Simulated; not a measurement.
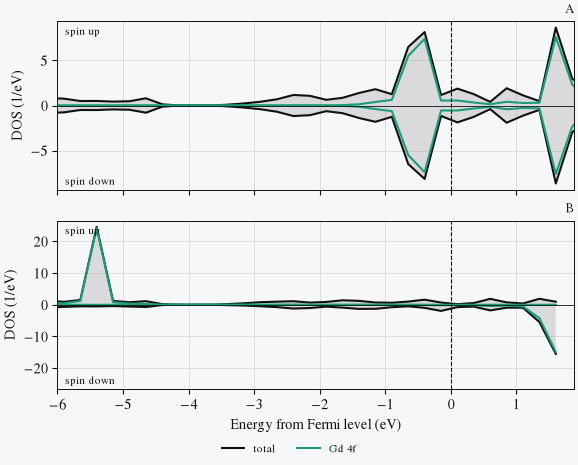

Spin-resolved densities of states of GdTl3, space group P1, 4 atoms in the cell, a distorted cell, in two magnetic states on the same cell (spin down negative; each from its own Fermi level; a run without spin polarisation is drawn as two equal halves). DFT with r2SCAN, PAW plane waves, spin-polarised, 4×4×4 k mesh, 500 eV cutoff.

Question: Which panel is which state: ferromagnetic and non-magnetic?

Answer: A is non-magnetic (metal); B is ferromagnetic (net moment 7.2 μB, local moments 7.4 μB in all, metal). Unequal spin channels mark a net moment; equal ones mean that moments cancel or are absent.

Question: Which of these states is lowest in energy?

Answer: The ferromagnetic one; the non-magnetic state lies 1916 meV an atom higher. Other orders weren't compared here.

The atoms aren't at rest in this cell (largest force 4.3 eV/Å), so the relaxed material can differ. Spin-orbit coupling is left out, which matters for Tl and Gd.

Cost: of two timed runs behind this (inputs of 4 atoms), the shorter took 2.8 min of wall time and the longer 4.4 min, on one thread (processor not recorded). Launch command: `dft run input.yaml --threads 1 --pin off --max-ram 2560MiB --backend cpu --events-out ev --progress --plain --runs-dir out`. The program was a development build.
